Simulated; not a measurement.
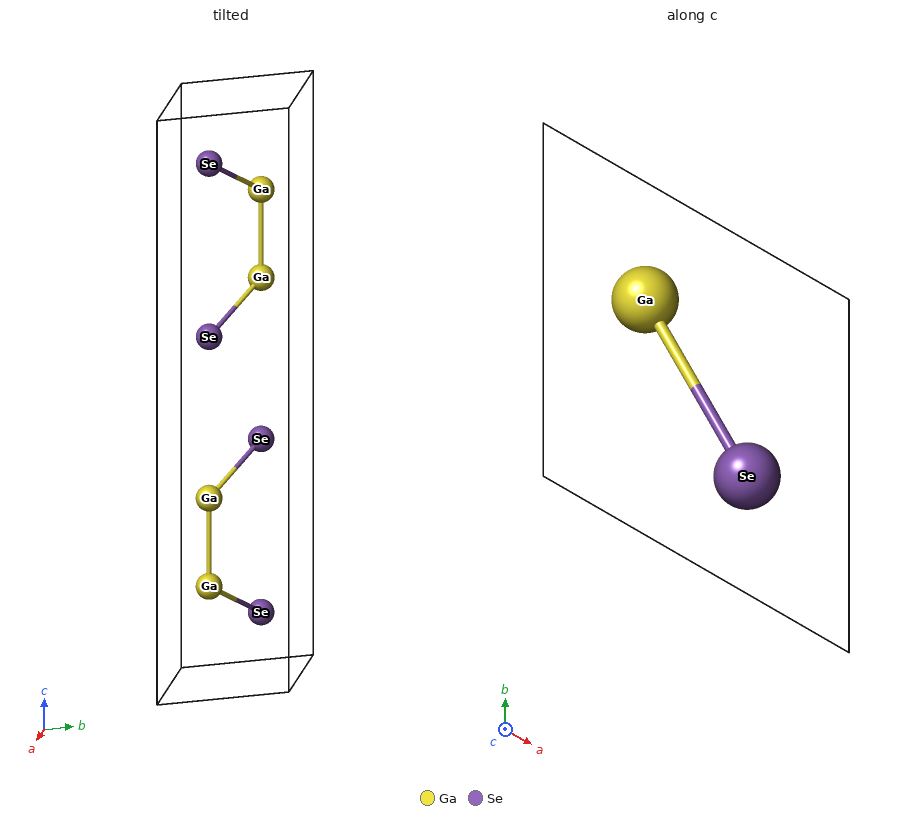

The crystal in a ball-and-stick representation, seen slightly off an axis and along the c axis. The frame is the conventional unit cell; atoms at its boundary are shown with their periodic copies. Cell: a = 3.72 Å, b = 3.72 Å, c = 16.07 Å, α = 90.00°, β = 90.00°, γ = 120.00°.

The cell started as a generated cell, made by putting these elements into a known structure type (the compound may or may not exist in this form). The atoms were relaxed in a fixed cell with DFT, PAW plane waves, r2SCAN.

Characterise what is shown.

This is GaSe. It belongs to space group P6_3/mmc (No. 194) and has a primitive hexagonal lattice. With Z = 4, the cell contains 4 Ga, 4 Se. About every Ga there are three Se and one Ga in a distorted tetrahedral arrangement (about 2.4 Å to Se, 2.4 Å to Ga). The neighbours of Se are three Ga in a trigonal pyramidal arrangement at about 2.4 Å. The contacts within bonding distance build GaSe layers parallel to (001).

Method used: unnamed code, DFT, PAW plane waves, r2SCAN. It ran with an energy cutoff of 500 eV, k-points about 0.24 Å⁻¹ apart, Gaussian smearing of 0.013 eV, no spin polarisation.

What is the electronic character?

A semiconductor at this level, with a gap of 1.56 eV on the k-mesh.

State the Bader charges by element.

Ga +0.73 e; Se -0.73 e.

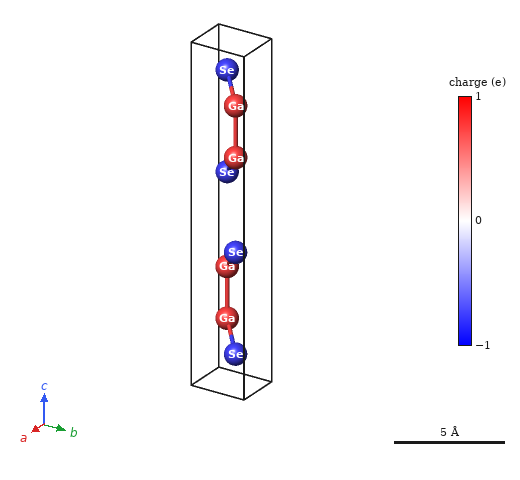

The atoms coloured by those charges. The run's cell of 8 atoms is drawn, so axes and origin can differ from the first picture.

Is the structure relaxed at this level of theory?

No. All forces vanish to within 0.01 eV/Å. The pressure is 2.0 GPa, so the cell would expand.

Run time: the run behind this (8 atoms in its input) took 1.8 min on 2 threads of Arm Neoverse V2. The command was `dft run input.yaml --threads 2 --pin off --max-ram 3584MiB --backend cpu --events-out ev --progress --plain --runs-dir out`. The host was shared, and the program was a development build.
